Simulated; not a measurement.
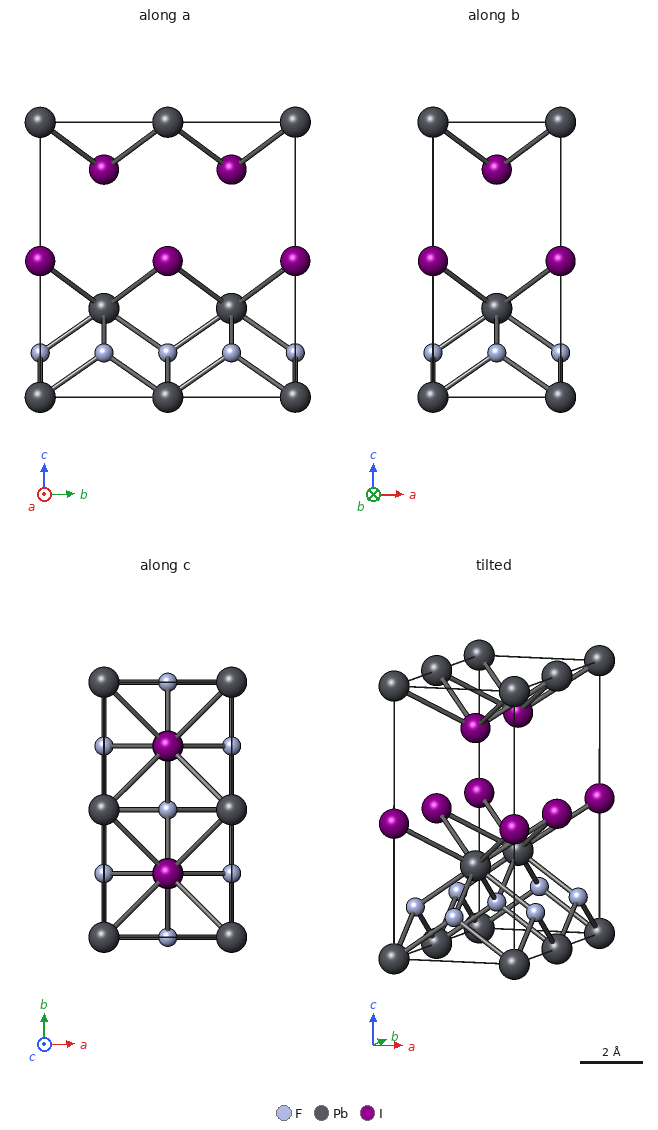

This ball-and-stick model is shown along the a axis, along the b axis, along the c axis and slightly off an axis. Atoms at the boundary of the unit cell (the box) are drawn once for each face, edge or corner they touch.

Lattice parameters: a = 4.177 Å, b = 8.348 Å, c = 9.001 Å, α = 89.97°, β = 90.02°, γ = 90.00°. Put a along x and b in the xy plane.

**Reconstruct the structure as a POSCAR file, with free fractional coordinates to two decimals.**

```
F Pb I
1.0
     4.177    0.000    0.000
     0.000    8.348    0.000
    -0.002    0.005    9.001
F Pb I
4 4 4
Direct
  0.00 0.25 0.16
  0.50 0.00 0.16
  0.00 0.75 0.16
  0.50 0.50 0.16
  0.00 0.00 0.00
  0.50 0.25 0.32
  0.00 0.50 0.00
  0.50 0.75 0.32
  0.00 0.00 0.50
  0.50 0.25 0.83
  0.00 0.50 0.50
  0.50 0.75 0.83
```

Its origin is a structure type filled with these elements by a generator (whether the compound takes this form wasn't checked). The geometry was optimised with DFT, PBEsol, plane waves, PAW.

Timing: the PBEsol relaxation behind this (12 atoms in its input) took 96 s on one NVIDIA H100 GPU, with 2 threads of AMD EPYC 7R13 (Zen 3). The host was shared, and the program was a development build.
